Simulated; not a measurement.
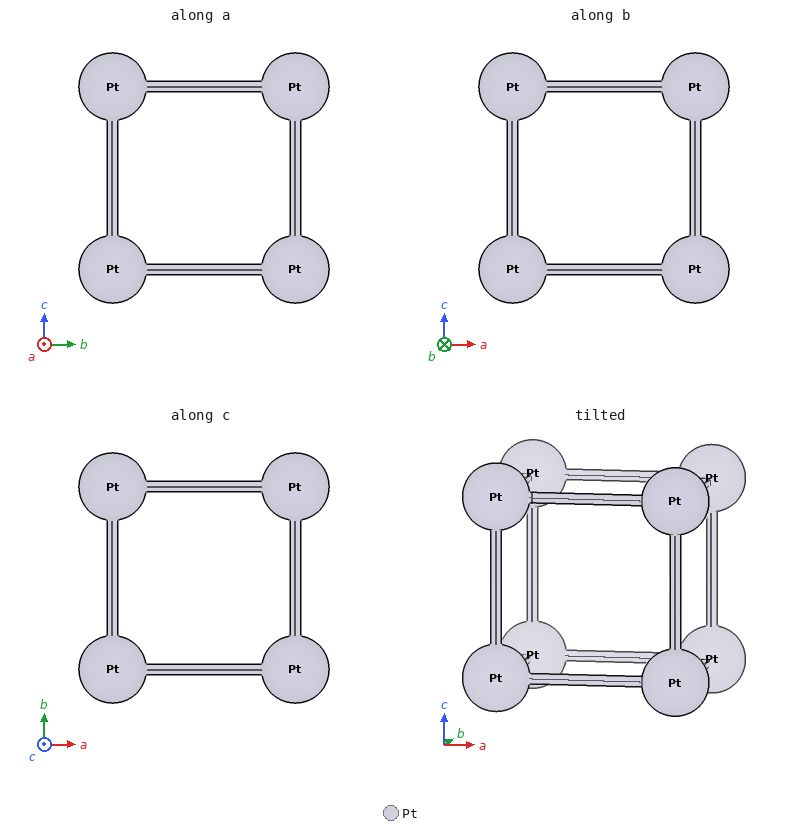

The figure gives a ball-and-stick picture of the atoms, viewed along the a axis, along the b axis, along the c axis and slightly off an axis. Atoms at the boundary of the conventional unit cell (the box) are drawn once for each face, edge or corner they touch.

Lattice parameters: a = 2.5881 Å, b = 2.5881 Å, c = 2.5881 Å, α = 90.000°, β = 90.000°, γ = 90.000°.

> Put the structure into a CIF with its space group and independent sites.

```cif
data_structure
_symmetry_space_group_name_H-M 'P m -3 m'
_symmetry_Int_Tables_number 221
_cell_length_a 2.5881
_cell_length_b 2.5881
_cell_length_c 2.5881
_cell_angle_alpha 90.000
_cell_angle_beta 90.000
_cell_angle_gamma 90.000
_cell_volume 17.34
loop_
_atom_site_label
_atom_site_type_symbol
_atom_site_symmetry_multiplicity
_atom_site_Wyckoff_symbol
_atom_site_fract_x
_atom_site_fract_y
_atom_site_fract_z
_atom_site_occupancy
Pt1 Pt 1 a 0.0000 0.0000 0.0000 1
```

Source of the structure: a structure type filled with this element by a generator (whether the element takes this form wasn't checked). Earlier steps of the study may have refined or changed the cell and positions. A calculation with the program used it as input.
